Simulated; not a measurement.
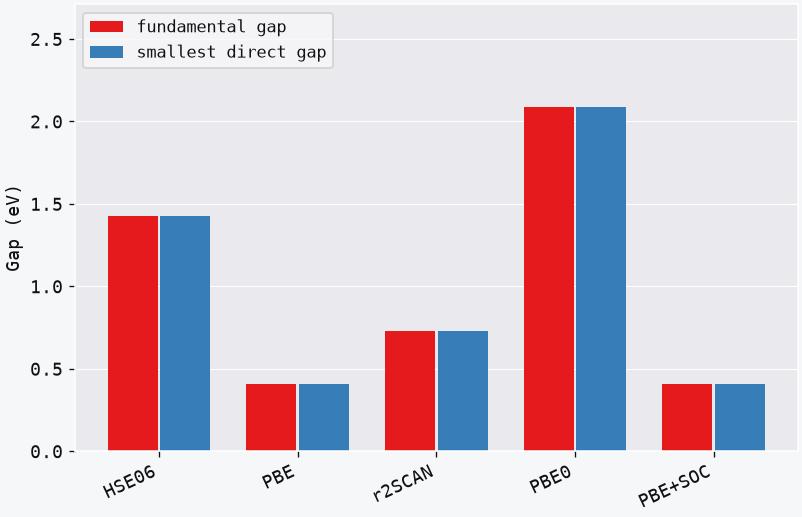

Gaps of AlIn₃N₄, space group Pm, 8 atoms in the cell, at several levels of theory on one cell (plane waves and PAW; edges over the mesh and the special points).

Q: How does the gap depend on the level, and does its kind change?

A: In rising order: PBE 0.41 eV, PBE+SOC 0.41 eV, r2SCAN 0.73 eV, HSE06 1.42 eV and PBE0 2.08 eV. It is direct at every level.

Cost: 5 timed runs behind this (inputs of 8 atoms) needed 6.4 to 77 s of wall time each (median 35 s), on 4 threads of Intel Xeon 6975P-C (Granite Rapids). The hosts were shared, so the times are rough. The program was a development build.
